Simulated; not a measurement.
# CrF3: what the fields show

Input file:

```
crystal:
  lattice:
    - [5.1694527074, 0.0, 0.0]
    - [-2.5847263537, 4.4768773683, 0.0]
    - [0.0, 0.0, 5.0241096976]
  atoms:
    - { symbol: Cr, position: [0.3333333333, 0.6666666667, 0.75], spin: 2.7 }
    - { symbol: Cr, position: [0.6666666667, 0.3333333333, 0.25], spin: 2.7 }
    - { symbol: F, position: [0.0, 0.5, 0.5] }
    - { symbol: F, position: [0.5, 0.5, 0.5] }
    - { symbol: F, position: [0.5, 0.0, 0.5] }
    - { symbol: F, position: [0.0, 0.5, 0.0] }
    - { symbol: F, position: [0.5, 0.5, 0.0] }
    - { symbol: F, position: [0.5, 0.0, 0.0] }
basis:
  ecutwfc: 420
kpoints:
  mp_grid: { grid: [12, 12, 8] }
hamiltonian:
  xc: pbe
scf:
  occupations: { method: gaussian, width: 0.1 }
output:
  forces: true
  stress: true
  eigenvalues: true
  populations: true
  write_density: true
  write_potential: true
  elf: true
  volumetric_format: npy
magnetization:
  spin_polarized: true
relax:
  adjacent_minimum: "off"
  f_tol: 0.01
  max_steps: 80
  cell: { stress_tol: 0.05 }
```

Launched as:

```sh
dft run input.yaml --threads 1 --pin off --max-ram 2560MiB --backend cpu --events-out ev --progress --plain --runs-dir out
```

Below, planes, directions and counts refer to the conventional cell (a = 5.17 Å, b = 5.17 Å, c = 5.02 Å, α = 90.00°, β = 90.00°, γ = 120.00°).

The fields are those of the relaxed geometry.

Space group P6₃/mmc; a structure generated by program, which may or may not match a known phase; spin-polarised.

Method: DFT PBE, scalar-relativistic, plane waves, PAW.

Core electrons are frozen (PAW), and the valence fields are smoothed inside the atomic spheres.

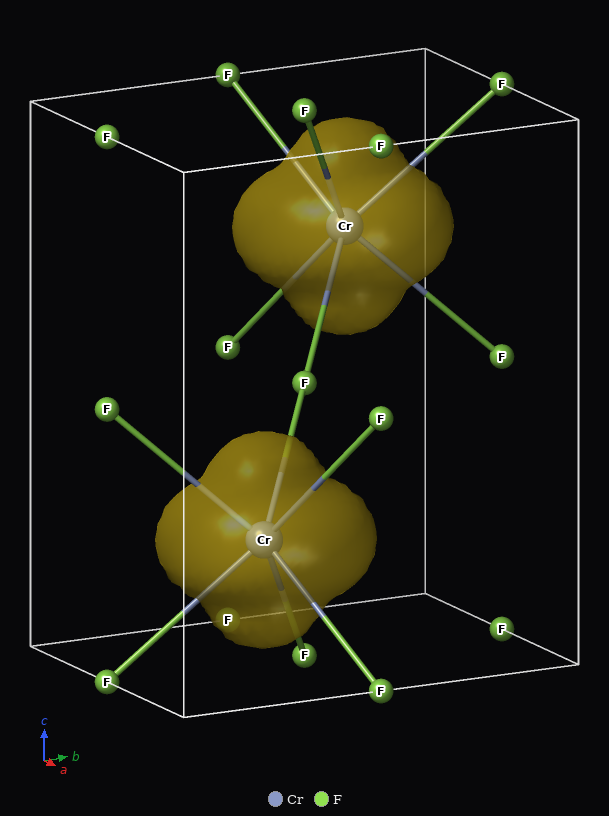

Figure 1. Isosurfaces of the spin density at +0.15 (yellow) and −0.15 e/Å³ (cyan), seen slightly off an axis. Sticks mark near contacts.

Describe the spin distribution.

The largest spin moments sit on Cr: +2.5 μB (×2) in one cell of 8 atoms: parallel moments (a ferromagnetic arrangement) in this solution. The cell of the calculation (8 atoms) carries 6.0 μB of net spin moment. Only one sign reaches the isovalue.

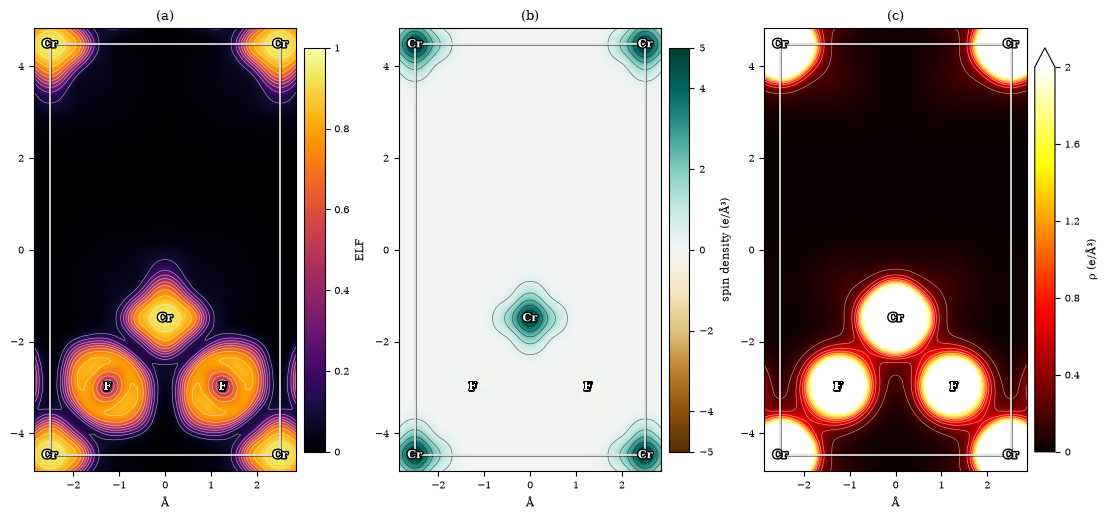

Figure 2. (a) ELF; (b) magnetisation density (up minus down); (c) valence pseudo-density on the (110) plane of the conventional cell.

What does the map show?

The plane passes through Cr and F nuclei. Cr–F (1.95 Å): the density is about 0.58 e/Å³ at the midpoint; the ELF peaks at about 0.80 in the valence shell of F, 0.6 Å from its nucleus, and is about 0.15 at the midpoint (no shared electron pair shows on this line). The density dies away to nearly zero in the voids. The features right at Cr lie inside the PAW spheres, where the map follows smoothed inner orbitals and isn't to be read closely.

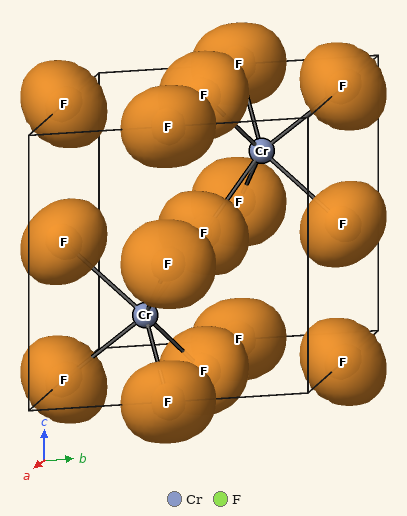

Figure 3. Isosurface of the electron localisation function at 0.7 (orange), seen slightly off an axis. Only the valence region is drawn (cores and ρ < 0.01 e/Å³ removed). Sticks mark near contacts.

What do the ELF domains correspond to?

The ELF exceeds this value in six regions wrapped around F (the valence shell of each), counted in one cell of 8 atoms. Regions shared between cells count once.

Metal or insulator at this level of theory?

It has no gap at the Fermi level in this calculation; for some compounds with open d or f shells that is a failure of the functional, or of the magnetic order tried, and not a property.

Run time: the PBE cell relaxation behind this (8 atoms in its input) took 2.4 min of wall time on one thread of Arm Neoverse V1, with a peak memory of 0.88 GiB. The host was shared, and the program was a development build.
